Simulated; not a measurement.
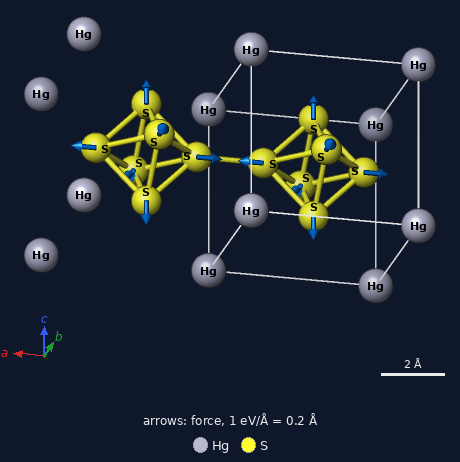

Starting geometry of solid HgS₆ (a generated structure, set up in Pm-3m) (coarse preliminary run) with the computed forces as blue arrows. A ball-and-stick model of the cell of the calculation, repeated 2 × 1 × 1 with one cell outlined, seen from a free direction.

All numbers below come from DFT PBE, scalar-relativistic, plane waves, PAW. (plane-wave cutoff 420 eV; k-point mesh 4 × 4 × 4; occupations gaussian; smearing width 0.1 eV; no spin polarisation; cell and atoms relaxed; force threshold 0.04 eV/Å; at most 70 steps)

Is this structure relaxed? If not, where do the atoms go?

It isn't relaxed: the largest force vector, on S atoms, is 4.23 eV/Å. The atoms end up moving mostly along the starting forces (cosine between the two patterns 1.00). The largest moves relative to the cell, 0.29 Å, are those of S atoms. Hg stays in place. The drawn cell changes as follows: a = b = c 5.481 → 6.291 Å (+14.8 %); the volume changes by +51.2 %. Some distances before and after: S–S 2.334 → 3.087 Å, S–S 2.180 → 1.926 Å. Near contacts open: S–S (2.33 → 3.09 Å). The space group stays Pm-3m (No. 221). The energy falls by 4.778 eV per cell of the calculation in 7 accepted moves (9 points after the start). Largest force component: 4.2 eV/Å at the start, 0.018 eV/Å at the end. The pressure goes from 15.30 to 0.08 GPa. At 2 points the geometry stayed and the basis and grid were re-selected for the new cell (energy shift of 56.8 meV per cell of the calculation at most each time).

Timing: the PBE cell relaxation behind this (7 atoms in its input) needed 40 s of wall time on one thread of Arm Neoverse V2, with a peak memory of 0.46 GiB. Command: `dft run input.yaml --threads 1 --pin off --max-ram 2048MiB --backend cpu --events-out ev --progress --plain --runs-dir out`. The host was shared, so the time is rough. The program was a development build.
